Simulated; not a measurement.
**Run report: SiO₂, geometry relaxation**

SiO₂ (9 atoms in the cell), computed with DFT PBE, scalar-relativistic, plane waves, PAW, no spin polarisation.

The structure was made by a generator, so it may or may not be a known phase.

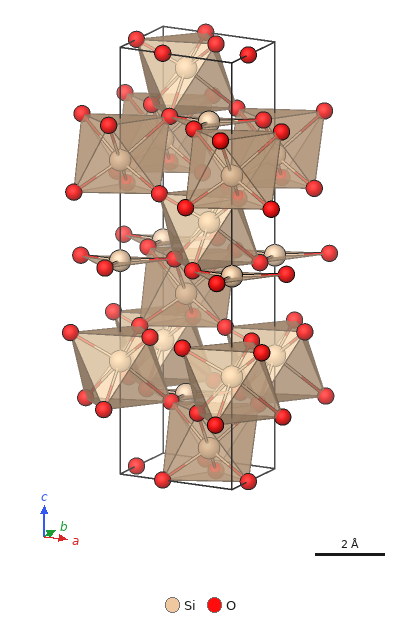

Figure 1. The input geometry (polyhedral view of the cell 3 times as large as that of the calculation, set on its symmetry axes, seen slightly off an axis; polyhedra are completed across the faces of the cell).

Key numbers

- outcome: converged
- space group (tolerance 0.01 Å): R32 (155)
- electrons treated: 48
- free energy: −5316.9834 eV
- Fermi energy: 9.884 eV
- gap on the k-point mesh: 3.30 eV
- pressure: 0.01 GPa
- final volume: 78.96 Å³
- largest force (length of the vector) at the end: 0.002 eV/Å
- final cell: a = 4.981 Å, b = 4.981 Å, c = 4.981 Å, α = 55.84°, β = 55.84°, γ = 55.84°
- hardware: 1 thread of Intel Xeon (Granite Rapids), 192 GiB of memory available, shared host
- wall time: 14 s
- peak memory: 0.42 GiB

Input
```yaml
crystal:
  lattice:
    - [2.332290837, 1.3465487426, 4.1896902259]
    - [-2.332290837, 1.3465487426, 4.1896902259]
    - [0.0, -2.6930974852, 4.1896902259]
  atoms:
    - { symbol: Si, position: [0.5, 0.5, 0.5] }
    - { symbol: Si, position: [0.2645915234, 0.2645915234, 0.2645915234] }
    - { symbol: Si, position: [0.7354084766, 0.7354084766, 0.7354084766] }
    - { symbol: O, position: [0.6190667513, 0.0, 0.3809332487] }
    - { symbol: O, position: [0.3809332487, 0.6190667513, 0.0] }
    - { symbol: O, position: [0.0, 0.3809332487, 0.6190667513] }
    - { symbol: O, position: [0.8519350923, 0.5, 0.1480649077] }
    - { symbol: O, position: [0.1480649077, 0.8519350923, 0.5] }
    - { symbol: O, position: [0.5, 0.1480649077, 0.8519350923] }
basis:
  ecutwfc: 420
kpoints:
  mp_grid: { grid: [6, 6, 6] }
hamiltonian:
  xc: pbe
scf:
  occupations: { method: gaussian, width: 0.02 }
output:
  forces: true
  stress: true
  eigenvalues: true
  write_density: true
  write_potential: true
  elf: true
  volumetric_format: npy
relax:
  adjacent_minimum: "off"
  f_tol: 0.01
  max_steps: 80
  cell: { stress_tol: 0.05 }
```

Command:
```bash
dft run input.yaml --threads 1 --pin off --max-ram 2560MiB --backend cpu --events-out ev --progress --plain --runs-dir out
```

Output
```
Engine: dft, x86_64-unknown-linux-gnu
Pseudopotentials: kind: paw
Pseudopotential: Si, paw, valence charge 4, recommended cutoff 420 eV (normal), Si.paw
Pseudopotential: O, paw, valence charge 6, recommended cutoff 420 eV (normal), O.paw
Functional definition: PBE
  parameter kappa = 0.804
  parameter beta = 0.06672455060314922
  exchange = pbe_x(kappa = kappa, mu = beta*pi^2/3)
  correlation = pbe_c(beta = beta)
Crystal: 9 atoms, lattice volume = 78.947 Å³
Basis set: ecut = 420 eV, 1575 PW (Γ), exchange–correlation on 72×72×72 points (8 copies of the dense FFT grid, shifted against one another)
Bands: 33, of which v1, the nominal top of the filled ones, is band 24 counted from 1 (23 counted from 0)
Symmetry: 6 space group operations
Space group: R32 (ITA 155), of the structure as read, at distance tolerance 4.3e-5 Å
k-points: 32 of 216 (time reversal used)
Non-local potential: Si, projectors of the file, l = 0: 2, l = 1: 2, l = 2: 2
Non-local potential: O, projectors of the file, l = 0: 2, l = 1: 2, l = 2: 1
PAW form: soft (Blöchl's): semilocal exchange-correlation on the pseudo side does not see the compensation charge
PAW one-centre angular grid: Si, 110 points (default); XC on 64 Gauss nodes
PAW one-centre angular grid: O, 110 points (default); XC on 64 Gauss nodes
Initial density: superposition of atomic densities (neutral atoms: chi_scale 0, normalization atom), corrected by the library's trained network
Initial wavefunctions: pseudopotential atomic-orbital guess
Functional: x = pbe(κ = 0.804, μ = 0.2195149727645171), c = pbe(β = 0.06672455060314922)
SCF iter   1: F=—  HF=-5316.983697 eV  |F-HF|=—  |Δ(HF+E_count)|=         —  Δρ=3.81e-3  dr2=9.79e-3  ethr=1.77e-3  ⟨swp⟩=7.9  Hψ=5943  notcnv=0  defer=2
preconditioner: auto → none  [insulator: Δε(μ)=3.364 eV  Ē_g=16.563 eV  σ=0.020 eV  W_gap=1.00  n_scr=14 (ndim 8)  ℏωp=29.0 eV  f_vac=0.013  D(μ)=0.00/eV (n_scr^D=0)  ε∞_Penn≈4.1]
SCF iter   2: F=—  HF=-5316.983262 eV  |F-HF|=—  |Δ(HF+E_count)|=   4.35e-4  Δρ=2.77e-3  dr2=3.34e-3  ethr=2.04e-5  ⟨swp⟩=2.4  Hψ=2071  notcnv=0  defer=143
SCF iter   3: F=—  HF=-5316.983040 eV  |F-HF|=—  |Δ(HF+E_count)|=   2.22e-4  Δρ=1.16e-3  dr2=3.66e-4  ethr=6.95e-6  ⟨swp⟩=2.1  Hψ=1609  notcnv=0  defer=143
SCF iter   4: F=—  HF=-5316.983402 eV  |F-HF|=—  |Δ(HF+E_count)|=   3.62e-4  Δρ=4.06e-4  dr2=5.26e-5  ethr=7.61e-7  ⟨swp⟩=2.1  Hψ=1486  notcnv=0  defer=143
SCF iter   5: F=—  HF=-5316.983463 eV  |F-HF|=—  |Δ(HF+E_count)|=   6.10e-5  Δρ=9.94e-5  dr2=3.10e-6  ethr=1.10e-7  ⟨swp⟩=2.1  Hψ=1595  notcnv=0  defer=143
SCF iter   6: F=—  HF=-5316.983466 eV  |F-HF|=—  |Δ(HF+E_count)|=   3.46e-6  Δρ=3.65e-5  dr2=4.03e-7  ethr=6.45e-9  ⟨swp⟩=2.0  Hψ=1623  notcnv=0  defer=143
SCF iter   7: F=-5316.983467 eV  HF=-5316.983467 eV  |F-HF|=1.18e-9  |Δ(HF+E_count)|=   4.89e-7  Δρ=6.67e-6  dr2=2.37e-8  ethr=2.08e-10  ⟨swp⟩=15.9  Hψ=8818  notcnv=0
SCF 1 converged in 7 iterations: F = -5316.983467 eV  dr2 = 2.37e-8
  greatest PAW one-centre occupation: 0.864 electrons in one spin orbital (limit 2), on the O atom at site 5 (counted from 0), in its partial waves of l = 0
relax step   1: F+E_penalty+E_count = -5316.98346681 eV  Δ(F+E_penalty+E_count) = +0.000e0 eV  max|allowed force component| = 2.397e-3 eV/Å  Δτ_max = 0.0000 Å  P = +0.027 GPa  Ω = 78.947 Å³  (7 SCF iters, dr2 threshold 1.00e-7 eV, accepted)
Crystal: 9 atoms, lattice volume = 78.956 Å³
Initial density: handed on by an earlier stage of this run
Initial wavefunctions: those handed on with the density
iter 1 solved again at ethr=8.05e-10 eV; its pass at ethr=3.10e-3 eV (dr2=3.87e-7 eV) is discarded
SCF iter   1: F=—  HF=-5316.983420 eV  |F-HF|=—  |Δ(HF+E_count)|=         —  Δρ=3.26e-5  dr2=4.44e-7  ethr=8.05e-10  ⟨swp⟩=3.7  Hψ=5044  notcnv=0
preconditioner: auto → none  [insulator: Δε(μ)=3.301 eV  Ē_g=16.550 eV  σ=0.020 eV  W_gap=1.00  n_scr=14 (ndim 8)  ℏωp=29.0 eV  f_vac=0.015  D(μ)=0.00/eV (n_scr^D=0)  ε∞_Penn≈4.1]
SCF iter   2: F=—  HF=-5316.983417 eV  |F-HF|=—  |Δ(HF+E_count)|=   2.66e-6  Δρ=1.64e-5  dr2=8.53e-8  ethr=8.05e-10  ⟨swp⟩=2.2  Hψ=1731  notcnv=0
SCF iter   3: F=—  HF=-5316.983417 eV  |F-HF|=—  |Δ(HF+E_count)|=   5.54e-9  Δρ=7.68e-6  dr2=2.31e-8  ethr=1.78e-10  ⟨swp⟩=2.0  Hψ=1614  notcnv=0
SCF iter   4: F=-5316.983417 eV  HF=-5316.983417 eV  |F-HF|=9.67e-10  |Δ(HF+E_count)|=   1.86e-9  Δρ=2.11e-6  dr2=1.97e-9  ethr=2.11e-11  ⟨swp⟩=8.4  Hψ=6240  notcnv=0
SCF 2 converged in 4 iterations: F = -5316.983417 eV  dr2 = 1.97e-9
relax step   2: F+E_penalty+E_count = -5316.98341723 eV  Δ(F+E_penalty+E_count) = +4.958e-5 eV  max|allowed force component| = 2.247e-3 eV/Å  Δτ_max = 0.0001 Å  P = +0.009 GPa  Ω = 78.956 Å³  energy of the carried Pulay correction = -5.250e-5 eV  (4 SCF iters, dr2 threshold 1.01e-8 eV, accepted)
Initial wavefunctions: pseudopotential atomic-orbital guess (no wavefunctions were taken with the density)
iter 1 solved again at ethr=6.86e-7 eV; its pass at ethr=3.10e-3 eV (dr2=3.29e-4 eV) is discarded
SCF iter   1: F=—  HF=-5316.983435 eV  |F-HF|=—  |Δ(HF+E_count)|=         —  Δρ=3.07e-6  dr2=5.12e-9  ethr=6.86e-7  ⟨swp⟩=3.3  Hψ=8791  notcnv=0
eigensolver tolerance schedule: the retry pair's looser diagonalisation over-reported the residual by 64410.05 of it (diagonalisation noise at an unbounded share of the residual, at the tolerance the schedule requests for it); recorded, not acted on — ethr = c·dr2/N_el stays at c = 1.0e-1
preconditioner: auto → none  [insulator: Δε(μ)=3.300 eV  Ē_g=16.550 eV  σ=0.020 eV  W_gap=1.00  n_scr=14 (ndim 8)  ℏωp=29.0 eV  f_vac=0.015  D(μ)=0.00/eV (n_scr^D=0)  ε∞_Penn≈4.1]
SCF iter   2: F=—  HF=-5316.983436 eV  |F-HF|=—  |Δ(HF+E_count)|=   5.23e-7  Δρ=2.56e-6  dr2=3.31e-9  ethr=1.07e-11  ⟨swp⟩=4.0  Hψ=2824  notcnv=0
SCF iter   3: F=—  HF=-5316.983436 eV  |F-HF|=—  |Δ(HF+E_count)|=  8.56e-10  Δρ=1.04e-6  dr2=3.79e-10  ethr=6.90e-12  ⟨swp⟩=2.2  Hψ=1527  notcnv=0
SCF iter   4: F=—  HF=-5316.983436 eV  |F-HF|=—  |Δ(HF+E_count)|=  1.26e-10  Δρ=5.58e-7  dr2=1.96e-10  ethr=1.00e-12  ⟨swp⟩=2.0  Hψ=1740  notcnv=0
SCF iter   5: F=-5316.983436 eV  HF=-5316.983436 eV  |F-HF|=1.36e-11  |Δ(HF+E_count)|=  4.46e-11  Δρ=1.92e-7  dr2=2.14e-11  ethr=1.00e-12  ⟨swp⟩=5.6  Hψ=5729  notcnv=0
SCF 3 converged in 5 iterations: F = -5316.983436 eV  dr2 = 2.14e-11
relax step   3: F+E_penalty+E_count = -5316.98343587 eV  Δ(F+E_penalty+E_count) = -1.864e-5 eV  max|allowed force component| = 2.237e-3 eV/Å  Δτ_max = 0.0000 Å  P = +0.010 GPa  Ω = 78.956 Å³  stress off target by 1.22e-2 GPa  SCF on the basis re-selected at this cell (its energy is not comparable with the rows above)  (5 SCF iters)
```

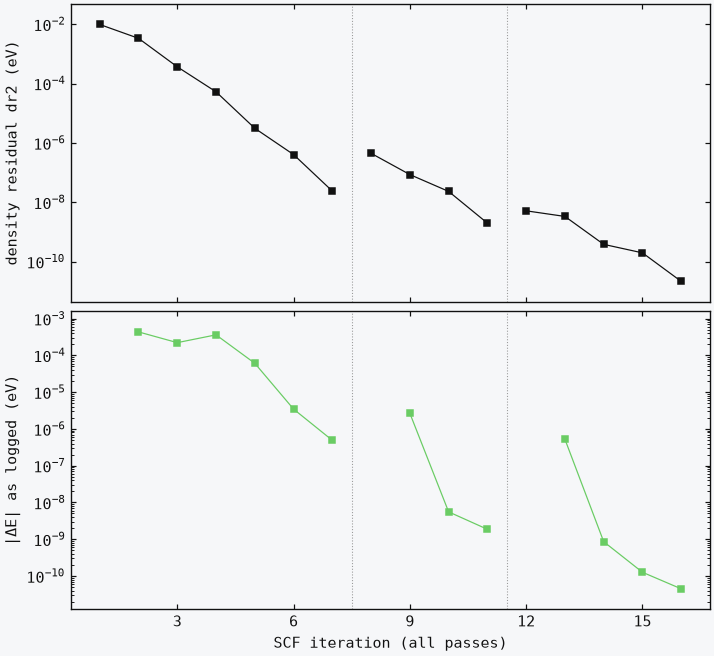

Figure 2. Convergence of the self-consistent field: density residual dr2 and size of the energy change against the SCF iteration. The dotted lines part the SCF passes of the relaxation: geometry steps, rejected trials and re-solves on a re-selected basis. The passes take 7, 4 and 5 iterations.

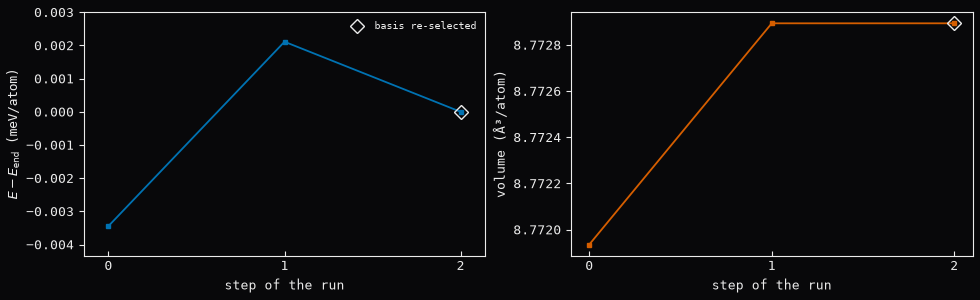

Figure 3. Progress of the relaxation, step by step (the first geometry is step 0 here and step 1 in the log). The energy rises by next to nothing (0.0 meV per atom) in 1 geometry step. The largest force component goes from 0.0024 to 0.0022 eV/Å. The pressure goes from 0.03 to 0.01 GPa. The atoms keep their places (all moves are under 0.005 Å). The cell stays as it was. The space group stays R32 (No. 155). A last SCF at the same geometry on a re-selected plane-wave basis shifts the energy by next to nothing (0.0 meV per atom). (Atoms are counted from 1 in the order of the input.)

```
basis re-selected at this cell: Δ(F+E_penalty+E_count) = -1.864e-5 eV, ΔP = +0.001 GPa vs the last step (what re-selecting the basis moved, of the pressure what is left beyond the Pulay correction that the steps carried, after the strain that the cell walked since its last selection, with what the two solves' SCF thresholds leave and, on support functions, any second-order correction that the steps lacked; it is no measure of the basis error at this ecutwfc). This SCF's stress stands 1.22e-2 GPa from its target on what of the cell is left free (relax.cell.stress_tol is 5.00e-2 GPa) and its largest allowed force component is 2.24e-3 eV/Å (relax.f_tol is 1.00e-2 eV/Å): within both
SCF converged after 5 iterations
Free energy (F): -5316.983436 eV
Harris-Foulkes:  -5316.983436 eV  (|F-HF|=1.36e-11)
Internal energy: -5316.983436 eV  (E = F + TS)
E sigma→0 (E₀):  -5316.983436 eV
Fermi energy:    9.884134 eV
--- Per-component energies (eV) ---
  E_band       = 26.165742
  E_kinetic    = 1206.529230
  E_local      = -2025.385224  (includes V_loc(G=0)·N_el)
  E_nonlocal   = 355.105862
  E_hartree    = 715.249065
  E_xc         = -614.227673
  E_vxc        = -714.200764  (∫ρ·V_xc dr)
  E_paw        = -2490.430821  (= ΣΔE_a)
  E_vpaw       = -226.396593  (= ΣTr[D̂ρ^β])
  E_aug_tail   = 0.015058  (compensation charges beyond the density's cutoff)
  E_ewald      = -2463.838934
  E_smearing   = -0.000000  (= −TS)
  E_closure    = -0.000000  (closes the sum)
  Σ components = -5316.983436   (vs F -5316.983436, Δ=0.00e0)
--- Forces (eV/Å), atoms counted from 1 ---
  atom   1  Si    -0.00000000     0.00000000    -0.00000000
  atom   2  Si    -0.00000000     0.00000000     0.00223706
  atom   3  Si    -0.00000000    -0.00000000    -0.00223706
  atom   4  O     -0.00068323    -0.00118339     0.00000000
  atom   5  O      0.00136646     0.00000000    -0.00000000
  atom   6  O     -0.00068323     0.00118339     0.00000000
  atom   7  O     -0.00047386    -0.00082075    -0.00000000
  atom   8  O      0.00094772    -0.00000000     0.00000000
  atom   9  O     -0.00047386     0.00082075    -0.00000000
  max |Σ_I F_I| component: 1.42e-16 eV/Å
--- Stress (GPa, compression-positive) ---
        0.012202       0.000000      -0.000000
        0.000000       0.012202      -0.000000
       -0.000000      -0.000000       0.004656
  P = ⅓ Tr σ = 0.0097 GPa (0.097 kbar)
--- Band table (eV; the first three rows and the last of 32) ---
  k-point 0: bands = ["-13.0580", "-10.3422", "-10.3422", "-10.0736", "-8.9293", "-8.9293", "-1.9870", "0.3736", "0.7393", "0.7393", "1.0110", "2.6067", "2.6067", "3.1896", "5.0843", "5.0843", "5.8231", "5.8231", "6.6525", "7.0756", "7.0756", "7.8105", "8.1378", "8.1378", "11.5343", "14.2445", "15.0646", "17.8408", "17.8408", "17.9105", "18.7635", "19.4783", "19.4783"]
  k-point 1: bands = ["-12.9024", "-10.5076", "-10.4041", "-10.0294", "-9.0548", "-8.9648", "-1.7709", "-0.1568", "0.9489", "1.0796", "1.3926", "2.5722", "2.8604", "3.6101", "4.6961", "4.8195", "5.6269", "5.7561", "6.6625", "6.9207", "7.1007", "7.6603", "7.8842", "8.1181", "12.1482", "14.1294", "14.9265", "17.4480", "17.9242", "18.0800", "18.4589", "19.4792", "20.1525"]
  k-point 2: bands = ["-12.4622", "-11.0222", "-10.5131", "-9.9077", "-9.2814", "-9.0393", "-1.2654", "-0.5234", "1.3314", "1.4122", "1.7592", "2.7487", "3.3965", "3.9522", "4.2297", "4.4326", "5.1710", "5.6531", "6.2573", "6.7267", "7.2073", "7.5312", "7.6728", "8.0366", "13.0839", "14.1360", "14.5246", "16.2328", "17.5323", "18.4680", "19.2059", "19.9325", "20.4507"]
  k-point 31: bands = ["-12.3032", "-11.3207", "-10.3762", "-10.3762", "-8.9313", "-8.9313", "-1.3307", "0.8376", "1.3488", "1.3488", "1.5912", "2.9997", "2.9997", "4.1228", "4.1228", "4.2048", "4.4633", "6.0096", "6.0096", "6.5090", "6.5090", "6.8741", "7.9084", "7.9084", "12.4154", "13.7436", "16.3430", "16.6271", "18.9345", "18.9345", "19.5913", "19.5913", "19.8265"]
--- Relaxed structure (2 steps of the walk, 2 accepted, 1 SCFs on fresh bases) ---
  F+E_penalty+E_count = -5316.98343587 eV   max|allowed force component| = 2.237e-3 eV/Å   (the final SCF, on the basis selected at the relaxed cell)
  cell:  # Å, volume = 78.9561 Å³
    - [2.332250122834931, 1.3465252362362852, 4.19029461887439]
    - [-2.332250122834931, 1.3465252362362852, 4.19029461887439]
    - [1.7920552112429873e-20, -2.6930504724725703, 4.19029461887439]
  atoms:
    - { symbol: Si, position: [0.4999999999999999, 0.4999999999999999, 0.4999999999999999] }
    - { symbol: Si, position: [0.26458857152623827, 0.26458857152623827, 0.26458857152623827] }
    - { symbol: Si, position: [0.7354114284737615, 0.7354114284737615, 0.7354114284737615] }
    - { symbol: O, position: [0.6190365540834888, 0.0, 0.3809634459165112] }
    - { symbol: O, position: [0.3809634459165112, 0.6190365540834888, 0.0] }
    - { symbol: O, position: [-5.551115123125783e-17, 0.3809634459165112, 0.6190365540834888] }
    - { symbol: O, position: [0.8519424417732733, 0.4999999999999999, 0.1480575582267265] }
    - { symbol: O, position: [0.1480575582267265, 0.8519424417732733, 0.4999999999999999] }
    - { symbol: O, position: [0.4999999999999999, 0.1480575582267265, 0.8519424417732733] }
```

Trajectory as extended XYZ (Å, eV, eV/Å), 3 frames, from step=1 to step=3
```
9
Lattice="2.3323 1.3465 4.1897 -2.3323 1.3465 4.1897 0.0000 -2.6931 4.1897" Properties=species:S:1:pos:R:3:forces:R:3 step=1 energy=-5316.98347 pressure_GPa=0.03
Si    0.0000    0.0000    6.2845    0.0000   0.0000   0.0000
Si    0.0000    0.0000    3.3257    0.0000   0.0000  -0.0020
Si    0.0000    0.0000    9.2434    0.0000   0.0000   0.0020
O     1.4438   -0.1923    4.1897   -0.0012  -0.0021   0.0000
O    -0.5554    1.3465    4.1897    0.0024   0.0000   0.0000
O    -0.8884   -1.1543    4.1897   -0.0012   0.0021   0.0000
O     0.8208    1.4217    6.2845   -0.0001  -0.0001   0.0000
O    -1.6416    0.0000    6.2845    0.0001   0.0000   0.0000
O     0.8208   -1.4217    6.2845   -0.0001   0.0001   0.0000
9
Lattice="2.3323 1.3465 4.1903 -2.3323 1.3465 4.1903 0.0000 -2.6930 4.1903" Properties=species:S:1:pos:R:3:forces:R:3 step=2 energy=-5316.98342 pressure_GPa=0.01
Si    0.0000    0.0000    6.2854    0.0000   0.0000   0.0000
Si    0.0000    0.0000    3.3261    0.0000   0.0000   0.0022
Si    0.0000    0.0000    9.2448    0.0000   0.0000  -0.0022
O     1.4437   -0.1924    4.1903   -0.0007  -0.0012   0.0000
O    -0.5552    1.3465    4.1903    0.0014   0.0000   0.0000
O    -0.8885   -1.1541    4.1903   -0.0007   0.0012   0.0000
O     0.8208    1.4217    6.2854   -0.0005  -0.0008   0.0000
O    -1.6416    0.0000    6.2854    0.0010   0.0000   0.0000
O     0.8208   -1.4217    6.2854   -0.0005   0.0008   0.0000
9
Lattice="2.3323 1.3465 4.1903 -2.3323 1.3465 4.1903 0.0000 -2.6930 4.1903" Properties=species:S:1:pos:R:3:forces:R:3 step=3 energy=-5316.98344 pressure_GPa=0.01
Si    0.0000    0.0000    6.2854    0.0000   0.0000   0.0000
Si    0.0000    0.0000    3.3261    0.0000   0.0000   0.0022
Si    0.0000    0.0000    9.2448    0.0000   0.0000  -0.0022
O     1.4437   -0.1924    4.1903   -0.0007  -0.0012   0.0000
O    -0.5552    1.3465    4.1903    0.0014   0.0000   0.0000
O    -0.8885   -1.1541    4.1903   -0.0007   0.0012   0.0000
O     0.8208    1.4217    6.2854   -0.0005  -0.0008   0.0000
O    -1.6416    0.0000    6.2854    0.0009   0.0000   0.0000
O     0.8208   -1.4217    6.2854   -0.0005   0.0008   0.0000
```

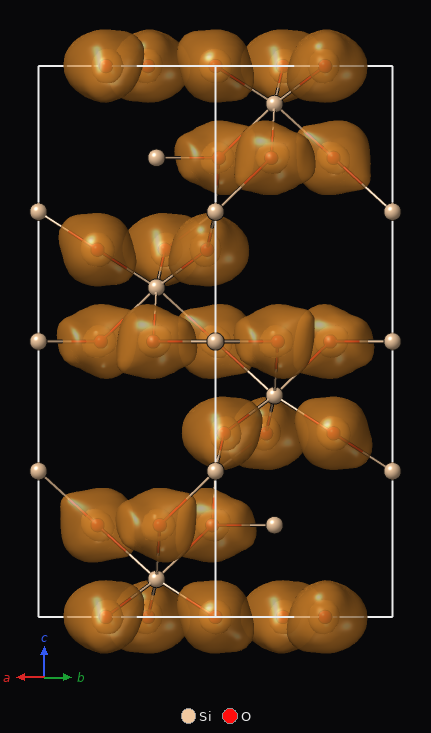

Figure 4. Isosurface of the ELF at 0.7 (orange), seen along [110]. Core shells and regions of very low density are left out. Sticks mark near contacts. The outline is the cell set on symmetry axes. Values along some short contacts: Si–O (1.64 Å): the ELF peaks at about 0.85 between the atoms (a polar covalent bond). The plotted fields are those of the smooth pseudo-waves, so they aren't physical inside the PAW spheres.

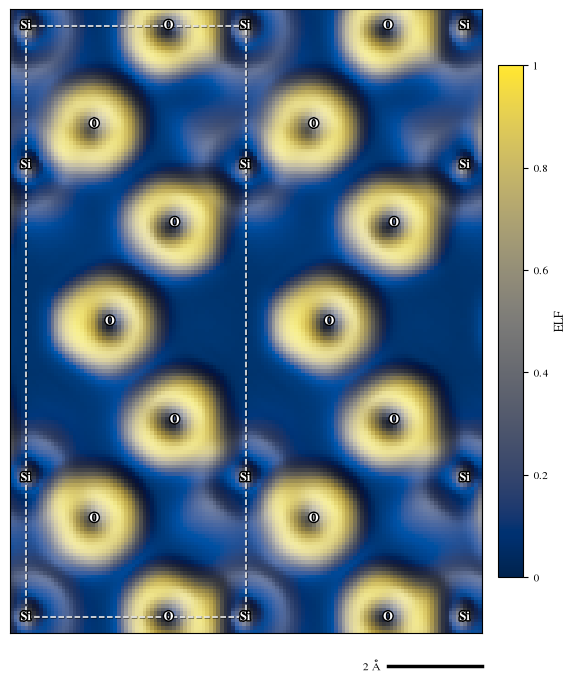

Figure 5. Electron localisation function on the (100) plane of the conventional cell. Atoms in the plane: Si and O.
